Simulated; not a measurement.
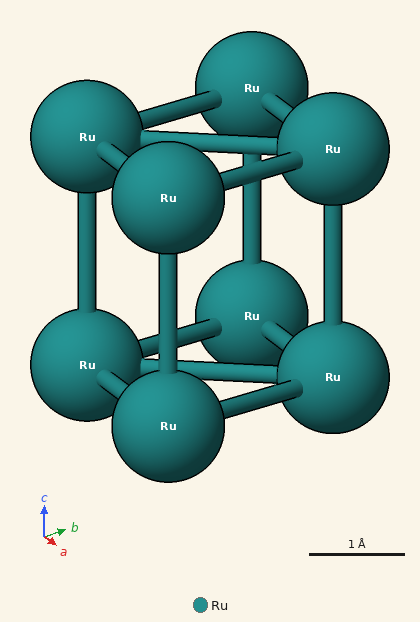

The structure as given in the input (ball-and-stick view of the cell of the calculation, seen slightly off an axis). An atom can appear more than once, as a periodic image.

**Geometry relaxation, with input and output: Ru**

Ru (P6/mmm, 1 atom in the cell), computed with DFT PBE, scalar-relativistic, plane waves, PAW, no spin polarisation.

The structure was made by a generator, so it may or may not be a known phase.

The input:
```yaml
crystal:
  lattice:
    - [2.6382303775, 0.0, 0.0]
    - [-1.3191151887, 2.2847745279, 0.0]
    - [0.0, 0.0, 2.4862931752]
  atoms:
    - { symbol: Ru, position: [0.0, 0.0, 0.0] }
basis:
  ecutwfc: 420
kpoints:
  mp_grid: { grid: [24, 24, 22] }
hamiltonian:
  xc: pbe
scf:
  occupations: { method: gaussian, width: 0.1 }
output:
  forces: true
  stress: true
  eigenvalues: true
relax:
  adjacent_minimum: "off"
  f_tol: 0.01
  max_steps: 80
  cell: { stress_tol: 0.05 }
```

Hardware: 1 thread of Intel Xeon @ 2.50GHz (Skylake/Cascade Lake), 189 GiB of memory available, shared host.

Launched with:
```bash
dft run input.yaml --threads 1 --pin off --max-ram 2560MiB --backend cpu --events-out ev --progress --plain --runs-dir out
```

Output:
```
Engine: dft, x86_64-unknown-linux-gnu
Pseudopotentials: kind: paw
Pseudopotential: Ru, paw, valence charge 16, recommended cutoff 420 eV (normal), Ru.paw
Functional definition: PBE
  parameter kappa = 0.804
  parameter beta = 0.06672455060314922
  exchange = pbe_x(kappa = kappa, mu = beta*pi^2/3)
  correlation = pbe_c(beta = beta)
Crystal: 1 atoms, lattice volume = 14.987 Å³
Basis set: ecut = 420 eV, 291 PW (Γ), exchange–correlation on 36×36×36 points (8 copies of the dense FFT grid, shifted against one another)
Bands: 12, of which v1, the nominal top of the filled ones, is band 8 counted from 1 (7 counted from 0)
Symmetry: 24 space group operations
Space group: P6/mmm (ITA 191), of the structure as read, at distance tolerance 2.5e-5 Å
k-points: 732 of 12672
Non-local potential: Ru, projectors of the file, l = 0: 3, l = 1: 2, l = 2: 2, l = 3: 1
PAW form: soft (Blöchl's): semilocal exchange-correlation on the pseudo side does not see the compensation charge
PAW one-centre angular grid: Ru, 590 points (default); XC on 64 Gauss nodes
Initial density: superposition of atomic densities (neutral atoms: chi_scale 0, normalization atom), corrected by the library's trained network
Initial wavefunctions: pseudopotential atomic-orbital guess
Functional: x = pbe(κ = 0.804, μ = 0.2195149727645171), c = pbe(β = 0.06672455060314922)
SCF iter   1: F=—  HF=-5877.841524 eV  |F-HF|=—  |Δ(HF+E_count)|=         —  Δρ=6.58e-3  dr2=2.69e-3  ethr=1.77e-3  ⟨swp⟩=5.1  Hψ=49106  notcnv=0
preconditioner: auto → none  [metal: Δε(μ)=0.002 eV  Ē_g=10.607 eV  σ=0.100 eV  W_gap=0.01  n_scr=8 (ndim 8)  ℏωp=27.1 eV  f_vac=0.000  D(μ)=1.44/eV (n_scr^D=20)  sad-step TF]
SCF iter   2: F=—  HF=-5877.840638 eV  |F-HF|=—  |Δ(HF+E_count)|=   8.86e-4  Δρ=3.05e-3  dr2=6.31e-4  ethr=1.68e-5  ⟨swp⟩=2.4  Hψ=18345  notcnv=0
SCF iter   3: F=—  HF=-5877.840536 eV  |F-HF|=—  |Δ(HF+E_count)|=   1.03e-4  Δρ=3.65e-4  dr2=9.74e-6  ethr=3.94e-6  ⟨swp⟩=2.4  Hψ=13597  notcnv=0
SCF iter   4: F=—  HF=-5877.840552 eV  |F-HF|=—  |Δ(HF+E_count)|=   1.61e-5  Δρ=1.83e-4  dr2=4.29e-6  ethr=6.09e-8  ⟨swp⟩=2.0  Hψ=13879  notcnv=0
iter 5 did not close the SCF: its close was put off for the readings that it lacked (scf_convergence_deferred on its scf_iter line)
SCF iter   5: F=-5877.840551 eV  HF=-5877.840551 eV  |F-HF|=8.16e-8  |Δ(HF+E_count)|=   7.24e-7  Δρ=3.05e-5  dr2=3.68e-8  ethr=2.68e-8  ⟨swp⟩=2.5  Hψ=13227  notcnv=0
SCF iter   6: F=-5877.840551 eV  HF=-5877.840551 eV  |F-HF|=7.10e-10  |Δ(HF+E_count)|=   8.55e-8  Δρ=6.17e-6  dr2=1.86e-9  ethr=2.30e-10  ⟨swp⟩=2.7  Hψ=33496  notcnv=0
SCF 1 converged in 6 iterations: F = -5877.840551 eV  dr2 = 1.86e-9
  greatest PAW one-centre occupation: 0.998 electrons in one spin orbital (limit 2), on the Ru atom at site 0 (counted from 0), in its partial waves of l = 0
relax step   1: F+E_penalty+E_count = -5877.84055101 eV  Δ(F+E_penalty+E_count) = +0.000e0 eV  max|allowed force component| = 0.000e0 eV/Å  Δτ_max = 0.0000 Å  P = +0.841 GPa  Ω = 14.987 Å³  (6 SCF iters, dr2 threshold 1.00e-7 eV, accepted)
Crystal: 1 atoms, lattice volume = 15.095 Å³
Basis set: ecut = 420 eV, 279 PW (Γ), exchange–correlation on 36×36×36 points (8 copies of the dense FFT grid, shifted against one another)
Initial density: handed on by an earlier stage of this run
Initial wavefunctions: those handed on with the density
iter 1 solved again at ethr=7.76e-7 eV; its pass at ethr=3.10e-3 eV (dr2=1.24e-4 eV) is discarded
SCF iter   1: F=—  HF=-5877.842828 eV  |F-HF|=—  |Δ(HF+E_count)|=         —  Δρ=1.34e-3  dr2=1.30e-4  ethr=7.76e-7  ⟨swp⟩=2.1  Hψ=67132  notcnv=0
preconditioner: auto → none  [metal: Δε(μ)=0.001 eV  Ē_g=10.526 eV  σ=0.100 eV  W_gap=0.01  n_scr=8 (ndim 8)  ℏωp=27.0 eV  f_vac=0.000  D(μ)=1.55/eV (n_scr^D=20)]
SCF iter   2: F=—  HF=-5877.842795 eV  |F-HF|=—  |Δ(HF+E_count)|=   3.26e-5  Δρ=6.21e-4  dr2=1.94e-5  ethr=7.76e-7  ⟨swp⟩=2.2  Hψ=11677  notcnv=0
SCF iter   3: F=—  HF=-5877.842803 eV  |F-HF|=—  |Δ(HF+E_count)|=   7.94e-6  Δρ=1.69e-4  dr2=3.37e-6  ethr=1.21e-7  ⟨swp⟩=2.2  Hψ=13556  notcnv=0
SCF iter   4: F=-5877.842802 eV  HF=-5877.842802 eV  |F-HF|=1.86e-8  |Δ(HF+E_count)|=   8.89e-7  Δρ=2.89e-5  dr2=2.24e-8  ethr=6.25e-10  ⟨swp⟩=3.1  Hψ=37113  notcnv=0
SCF 2 converged in 4 iterations: F = -5877.842802 eV  dr2 = 2.24e-8
relax step   2: F+E_penalty+E_count = -5877.84280211 eV  Δ(F+E_penalty+E_count) = -2.251e-3 eV  max|allowed force component| = 0.000e0 eV/Å  Δτ_max = 0.0000 Å  P = -1.005 GPa  Ω = 15.095 Å³  energy of the carried Pulay correction = -3.781e-5 eV  (4 SCF iters, dr2 threshold 1.00e-7 eV, accepted)
Crystal: 1 atoms, lattice volume = 15.034 Å³
iter 1 solved again at ethr=3.97e-7 eV; its pass at ethr=3.10e-3 eV (dr2=6.36e-5 eV) is discarded
SCF iter   1: F=—  HF=-5877.843690 eV  |F-HF|=—  |Δ(HF+E_count)|=         —  Δρ=1.11e-3  dr2=6.23e-5  ethr=3.97e-7  ⟨swp⟩=2.4  Hψ=65440  notcnv=0
preconditioner: auto → none  [metal: Δε(μ)=0.003 eV  Ē_g=10.565 eV  σ=0.100 eV  W_gap=0.01  n_scr=8 (ndim 8)  ℏωp=27.1 eV  f_vac=0.000  D(μ)=1.62/eV (n_scr^D=20)]
SCF iter   2: F=—  HF=-5877.843685 eV  |F-HF|=—  |Δ(HF+E_count)|=   5.29e-6  Δρ=5.00e-4  dr2=1.12e-5  ethr=3.90e-7  ⟨swp⟩=1.0  Hψ=8784  notcnv=0
SCF iter   3: F=—  HF=-5877.843683 eV  |F-HF|=—  |Δ(HF+E_count)|=   2.24e-6  Δρ=4.11e-5  dr2=1.43e-7  ethr=7.02e-8  ⟨swp⟩=2.0  Hψ=14237  notcnv=0
SCF iter   4: F=-5877.843683 eV  HF=-5877.843683 eV  |F-HF|=2.57e-9  |Δ(HF+E_count)|=   2.35e-8  Δρ=1.55e-5  dr2=1.32e-8  ethr=6.25e-10  ⟨swp⟩=4.9  Hψ=40854  notcnv=0
SCF 3 converged in 4 iterations: F = -5877.843683 eV  dr2 = 1.32e-8
relax step   3: F+E_penalty+E_count = -5877.84368291 eV  Δ(F+E_penalty+E_count) = -8.808e-4 eV  max|allowed force component| = 0.000e0 eV/Å  Δτ_max = 0.0000 Å  P = +0.004 GPa  Ω = 15.034 Å³  energy of the carried Pulay correction = -4.747e-6 eV  (4 SCF iters, dr2 threshold 1.00e-7 eV, accepted)
iter 1 solved again at ethr=3.04e-8 eV; its pass at ethr=3.10e-3 eV (dr2=4.87e-6 eV) is discarded
SCF iter   1: F=—  HF=-5877.843702 eV  |F-HF|=—  |Δ(HF+E_count)|=         —  Δρ=2.49e-4  dr2=3.34e-6  ethr=3.04e-8  ⟨swp⟩=3.1  Hψ=60919  notcnv=0
preconditioner: auto → none  [metal: Δε(μ)=0.002 eV  Ē_g=10.558 eV  σ=0.100 eV  W_gap=0.01  n_scr=8 (ndim 8)  ℏωp=27.1 eV  f_vac=0.000  D(μ)=1.64/eV (n_scr^D=20)]
SCF iter   2: F=—  HF=-5877.843710 eV  |F-HF|=—  |Δ(HF+E_count)|=   7.66e-6  Δρ=1.11e-4  dr2=5.74e-7  ethr=2.09e-8  ⟨swp⟩=1.1  Hψ=9285  notcnv=0
SCF iter   3: F=-5877.843710 eV  HF=-5877.843710 eV  |F-HF|=5.88e-8  |Δ(HF+E_count)|=   9.82e-8  Δρ=2.43e-5  dr2=7.67e-8  ethr=6.25e-10  ⟨swp⟩=5.0  Hψ=41693  notcnv=0
SCF 4 converged in 3 iterations: F = -5877.843710 eV  dr2 = 7.67e-8
relax step   4: F+E_penalty+E_count = -5877.84370954 eV  Δ(F+E_penalty+E_count) = -2.663e-5 eV  max|allowed force component| = 0.000e0 eV/Å  Δτ_max = 0.0000 Å  P = +0.026 GPa  Ω = 15.034 Å³  energy of the carried Pulay correction = -3.089e-6 eV  (3 SCF iters, dr2 threshold 1.00e-7 eV, accepted)
Initial wavefunctions: pseudopotential atomic-orbital guess (no wavefunctions were taken with the density)
iter 1 solved again at ethr=3.36e-8 eV; its pass at ethr=3.10e-3 eV (dr2=5.37e-6 eV) is discarded
SCF iter   1: F=—  HF=-5877.843687 eV  |F-HF|=—  |Δ(HF+E_count)|=         —  Δρ=5.73e-5  dr2=1.50e-7  ethr=3.36e-8  ⟨swp⟩=3.0  Hψ=75647  notcnv=0
SCF iter   2: F=—  HF=-5877.843696 eV  |F-HF|=—  |Δ(HF+E_count)|=   8.74e-6  Δρ=1.97e-5  dr2=1.32e-8  ethr=9.35e-10  ⟨swp⟩=2.5  Hψ=13350  notcnv=0
SCF iter   3: F=—  HF=-5877.843696 eV  |F-HF|=—  |Δ(HF+E_count)|=   4.44e-9  Δρ=9.13e-6  dr2=1.92e-9  ethr=8.26e-11  ⟨swp⟩=2.5  Hψ=12818  notcnv=0
SCF iter   4: F=—  HF=-5877.843696 eV  |F-HF|=—  |Δ(HF+E_count)|=   2.53e-9  Δρ=2.75e-6  dr2=1.37e-10  ethr=1.20e-11  ⟨swp⟩=2.2  Hψ=11569  notcnv=0
SCF iter   5: F=-5877.843696 eV  HF=-5877.843696 eV  |F-HF|=1.91e-11  |Δ(HF+E_count)|=  2.95e-10  Δρ=5.79e-7  dr2=5.80e-12  ethr=1.00e-12  ⟨swp⟩=3.9  Hψ=41079  notcnv=0
SCF 5 converged in 5 iterations: F = -5877.843696 eV  dr2 = 5.80e-12
relax step   5: F+E_penalty+E_count = -5877.84369568 eV  Δ(F+E_penalty+E_count) = +1.385e-5 eV  max|allowed force component| = 0.000e0 eV/Å  Δτ_max = 0.0000 Å  P = +0.028 GPa  Ω = 15.034 Å³  stress off target by 3.96e-2 GPa  SCF on the basis re-selected at this cell (its energy is not comparable with the rows above)  (5 SCF iters)
```

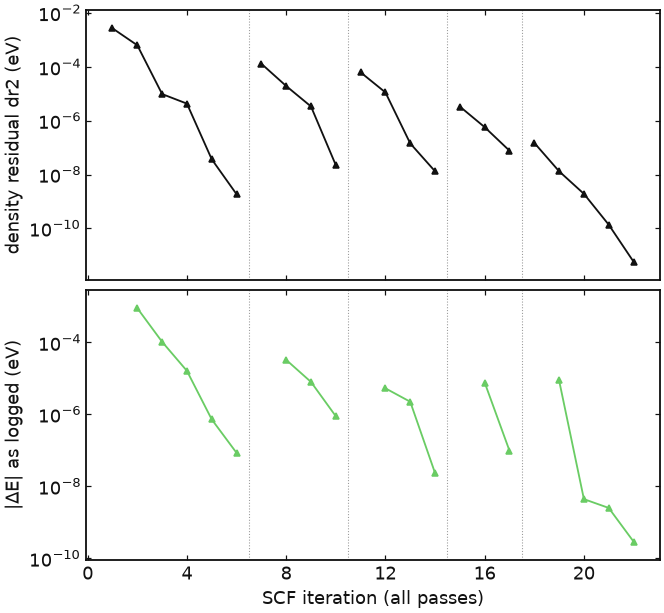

Convergence of the self-consistent field: density residual dr2 and size of the energy change against the SCF iteration. The dotted lines part the SCF passes of the relaxation: geometry steps, rejected trials and re-solves on a re-selected basis. The 5 passes take 3 to 6 iterations each, 22 in all.

```
basis re-selected at this cell: Δ(F+E_penalty+E_count) = +1.385e-5 eV, ΔP = +0.002 GPa vs the last step (what re-selecting the basis moved, of the pressure what is left beyond the Pulay correction that the steps carried, after the strain that the cell walked since its last selection, with what the two solves' SCF thresholds leave and, on support functions, any second-order correction that the steps lacked; it is no measure of the basis error at this ecutwfc). This SCF's stress stands 3.96e-2 GPa from its target on what of the cell is left free (relax.cell.stress_tol is 5.00e-2 GPa) and its largest allowed force component is 0.00e0 eV/Å (relax.f_tol is 1.00e-2 eV/Å): within both
SCF converged after 5 iterations
Free energy (F): -5877.843696 eV
Harris-Foulkes:  -5877.843696 eV  (|F-HF|=1.91e-11)
Internal energy: -5877.835502 eV  (E = F + TS)
E sigma→0 (E₀):  -5877.839599 eV
Entropy (-TS):   -0.008193 eV (-8.193 meV/atom)
Fermi energy:    20.843175 eV
--- Per-component energies (eV) ---
  E_band       = -91.434224
  E_kinetic    = 514.942798
  E_local      = -1409.779078  (includes V_loc(G=0)·N_el)
  E_nonlocal   = 344.901675
  E_hartree    = 459.858835
  E_xc         = -189.882817
  E_vxc        = -238.306332  (∫ρ·V_xc dr)
  E_paw        = -3461.522755  (= ΣΔE_a)
  E_vpaw       = -222.910763  (= ΣTr[D̂ρ^β])
  E_aug_tail   = -0.000183  (compensation charges beyond the density's cutoff)
  E_ewald      = -2136.353977
  E_smearing   = -0.008193  (= −TS)
  E_closure    = 0.000000  (closes the sum)
  Σ components = -5877.843696   (vs F -5877.843696, Δ=0.00e0)
--- Forces (eV/Å), atoms counted from 1 ---
  atom   1  Ru     0.00000000    -0.00000000     0.00000000
  max |Σ_I F_I| component: 1.64e-32 eV/Å
--- Stress (GPa, compression-positive) ---
        0.039619      -0.000000      -0.000000
       -0.000000       0.039619      -0.000000
       -0.000000      -0.000000       0.003642
  P = ⅓ Tr σ = 0.0276 GPa (0.276 kbar)
--- Band table (eV; the first three rows and the last of 732) ---
  k-point 0: bands = ["-52.0449", "-21.5006", "-21.5006", "-21.4189", "13.4798", "15.3896", "18.5559", "18.5559", "22.6913", "22.6913", "35.7252", "38.0853"]
  k-point 1: bands = ["-52.0415", "-21.4982", "-21.4982", "-21.4465", "13.5450", "15.4635", "18.5689", "18.5689", "22.6193", "22.6193", "35.7688", "37.6669"]
  k-point 2: bands = ["-52.0315", "-21.5263", "-21.4913", "-21.4913", "13.7302", "15.6891", "18.6071", "18.6071", "22.4139", "22.4139", "35.8994", "36.6464"]
  k-point 731: bands = ["-51.7309", "-22.5252", "-21.9697", "-21.9697", "16.2048", "16.2048", "19.4007", "19.4007", "23.8131", "31.3587", "34.6153", "34.6153"]
--- Relaxed structure (4 steps of the walk, 4 accepted, 1 SCFs on fresh bases) ---
  F+E_penalty+E_count = -5877.84369568 eV   max|allowed force component| = 0.000e0 eV/Å   (the final SCF, on the basis selected at the relaxed cell)
  cell:  # Å, volume = 15.0338 Å³
    - [2.6600424075028997, -2.9106051517757605e-11, -3.70956432629133e-33]
    - [-1.330021203726243, 2.3036643000559818, -1.679514680217025e-34]
    - [-3.4311889722182026e-33, -2.2011400953852622e-33, 2.4533577941507247]
  atoms:
    - { symbol: Ru, position: [0.0, 0.0, 0.0] }
```

Trajectory as extended XYZ (Å, eV, eV/Å), 5 frames, from step=1 to step=5:
```
1
Lattice="2.6382 0.0000 0.0000 -1.3191 2.2848 0.0000 0.0000 0.0000 2.4863" Properties=species:S:1:pos:R:3:forces:R:3 step=1 energy=-5877.84055 pressure_GPa=0.84
Ru    0.0000    0.0000    0.0000    0.0000   0.0000   0.0000
1
Lattice="2.6543 0.0000 0.0000 -1.3272 2.2987 0.0000 0.0000 0.0000 2.4740" Properties=species:S:1:pos:R:3:forces:R:3 step=2 energy=-5877.84280 pressure_GPa=-1.00
Ru    0.0000    0.0000    0.0000    0.0000   0.0000   0.0000
1
Lattice="2.6584 0.0000 0.0000 -1.3292 2.3023 0.0000 0.0000 0.0000 2.4564" Properties=species:S:1:pos:R:3:forces:R:3 step=3 energy=-5877.84368 pressure_GPa=0.00
Ru    0.0000    0.0000    0.0000    0.0000   0.0000   0.0000
1
Lattice="2.6600 0.0000 0.0000 -1.3300 2.3037 0.0000 0.0000 0.0000 2.4534" Properties=species:S:1:pos:R:3:forces:R:3 step=4 energy=-5877.84371 pressure_GPa=0.03
Ru    0.0000    0.0000    0.0000    0.0000   0.0000   0.0000
1
Lattice="2.6600 0.0000 0.0000 -1.3300 2.3037 0.0000 0.0000 0.0000 2.4534" Properties=species:S:1:pos:R:3:forces:R:3 step=5 energy=-5877.84370 pressure_GPa=0.03
Ru    0.0000    0.0000    0.0000    0.0000   0.0000   0.0000
```

Results in brief:

- outcome: converged
- space group (tolerance 0.01 Å): P6/mmm (191)
- electrons treated: 16
- free energy: −5877.8437 eV
- Fermi energy: 20.843 eV
- gap on the k-point mesh: none (metallic)
- pressure: 0.03 GPa
- final volume: 15.03 Å³
- largest force (length of the vector) at the end: under 0.001 eV/Å
- final cell: a = 2.660 Å, b = 2.660 Å, c = 2.453 Å, α = 90.00°, β = 90.00°, γ = 120.00°
- wall time: 88 s
- peak memory: 0.46 GiB
